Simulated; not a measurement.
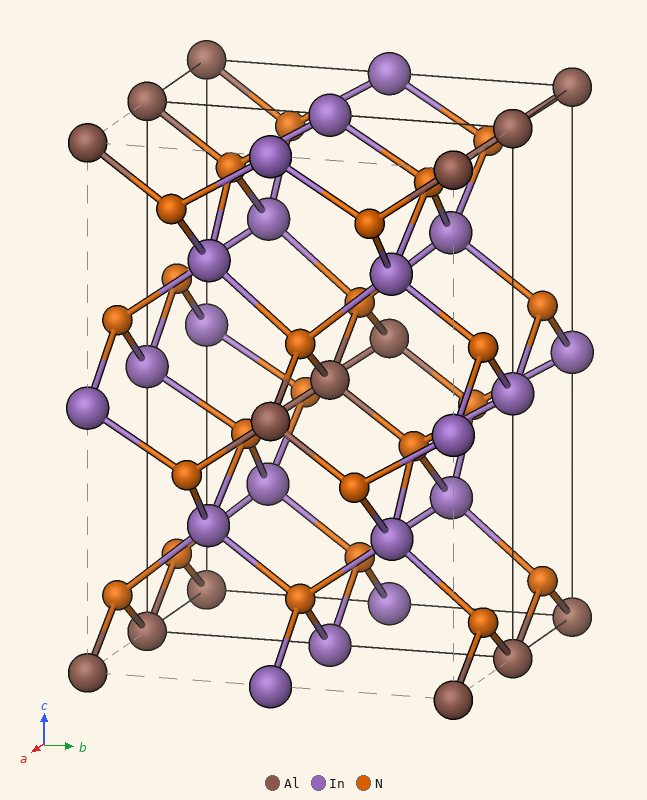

The image is a ball-and-stick drawing of a crystal, viewed slightly off an axis. The structure is repeated 2×1×1 times; solid lines mark one conventional unit cell.

AlIn3N4, space group Amm2 (No. 38), a = 3.41 Å, b = 6.86 Å, c = 9.71 Å, α = 90.00°, β = 90.00°, γ = 90.00°.

Computational set-up: unnamed code, difference of finished runs, DFT, PBE, plane waves, PAW, 420 eV cutoff.

Classify it as metallic or gapped, with the value.

A semiconductor at this level, with a gap of 0.21 eV.

It derives from a structure type filled with these elements by a generator (whether the compound takes this form wasn't checked). Earlier steps of the study, as a rule a relaxation of our own, may have changed the cell and positions, so they can lie some per cent off the listed ones. The program was used for an electronic-structure calculation on it.
